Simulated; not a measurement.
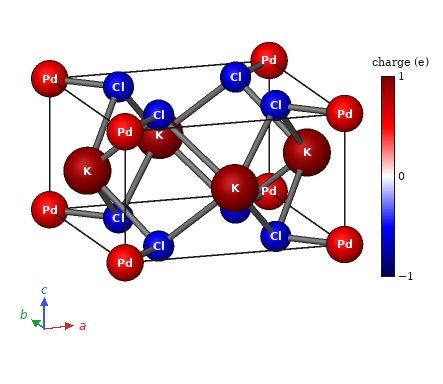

This ball-and-stick model is shown slightly off an axis. One simulation cell is outlined, and atoms on its boundary appear in each equivalent place. The atoms of this K₂PdCl₄ cell are coloured by their Bader charge.

Method used: DFT, PAW plane waves, PBE. It ran with wavefunction cutoff 420 eV, k-grid 4×4×6, Fermi-Dirac smearing of 0.1 eV, no spin polarisation.

Give the charges by element.

Answer. Most positive: K; most negative: Cl. Charges: about K +0.9 e; Pd +0.6 e; Cl -0.6 e.

Where the cell comes from: a generated cell, made by putting these elements into a known structure type (the compound may or may not exist in this form). No relaxation was applied. It was run through an electronic-structure code as a DFT input.

Cost: the run behind this (7 atoms in its input) took 76 s on one thread (processor not recorded). The program was a development build.
